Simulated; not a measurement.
Structure of Sr:

```cif
data_structure
_symmetry_space_group_name_H-M 'P 1'
_symmetry_Int_Tables_number 1
_cell_length_a 9.8614
_cell_length_b 9.8614
_cell_length_c 9.8614
_cell_angle_alpha 90.000
_cell_angle_beta 90.000
_cell_angle_gamma 90.000
_cell_volume 958.98
loop_
_atom_site_label
_atom_site_type_symbol
_atom_site_fract_x
_atom_site_fract_y
_atom_site_fract_z
_atom_site_occupancy
Sr1 Sr 0.75000 0.75000 0.75000 1
Sr2 Sr 0.00000 0.50000 0.00000 1
Sr3 Sr 0.75000 0.25000 0.25000 1
Sr4 Sr 0.00000 0.00000 0.50000 1
Sr5 Sr 0.25000 0.75000 0.25000 1
Sr6 Sr 0.50000 0.50000 0.50000 1
Sr7 Sr 0.25000 0.25000 0.75000 1
Sr8 Sr 0.50000 0.00000 0.00000 1
```

It is based on the input geometry of an electronic-structure calculation (not necessarily at equilibrium); the starting structure was generated, so it need not be a known form of this composition.

Which powder rings are expected with λ = 0.5594 Å and a flat detector at 360 mm? List the innermost 6, leaving out those under 3 % of the strongest.

```tsv
ring	radius	2θ (°)	d (Å)	hkl
1	35.5 mm	5.63	5.69	111
2	58.3 mm	9.20	3.49	220
3	68.6 mm	10.80	2.97	311
4	83.3 mm	13.03	2.47	400
5	91.1 mm	14.20	2.26	331
6	103.1 mm	15.97	2.01	422
```

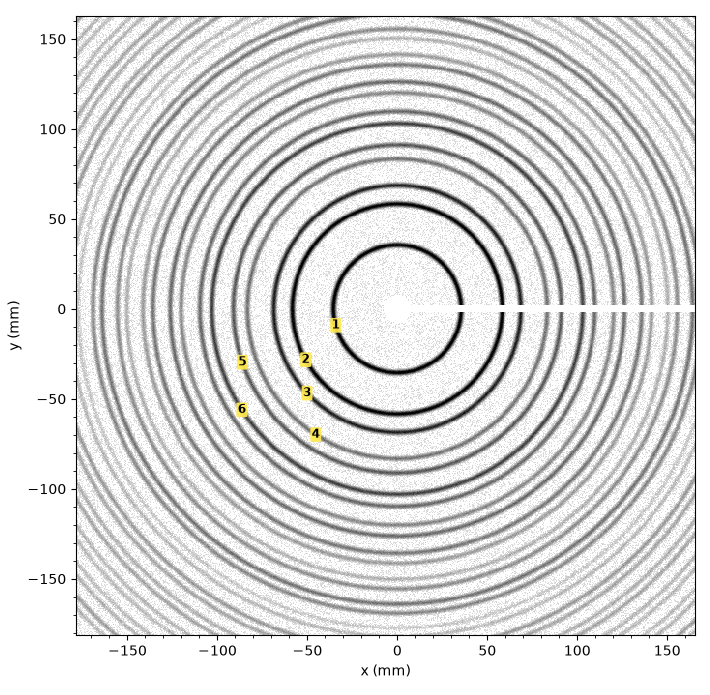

Simulated X-ray powder rings on a flat area detector normal to the beam: λ = 0.5594 Å, sample-to-detector distance 360 mm, axes in mm from the beam centre, for a fine-grained powder without texture. Kinematic intensities with B = 1.0 Å² for all atoms, without absorption; brightness goes as intensity to the power 0.4, clipped at the top, with counting noise. Reflections closer than the ring width show as one ring. The numbers mark the rings of the table.

The calculation behind this (2 atoms in its input) took 4 s of wall time on 2 threads of Arm Neoverse V2. The command was `dft run input.yaml --threads 2 --pin off --max-ram 5120MiB --backend cpu --events-out ev --progress --plain --runs-dir out`. The host was shared, and the program was a development build.
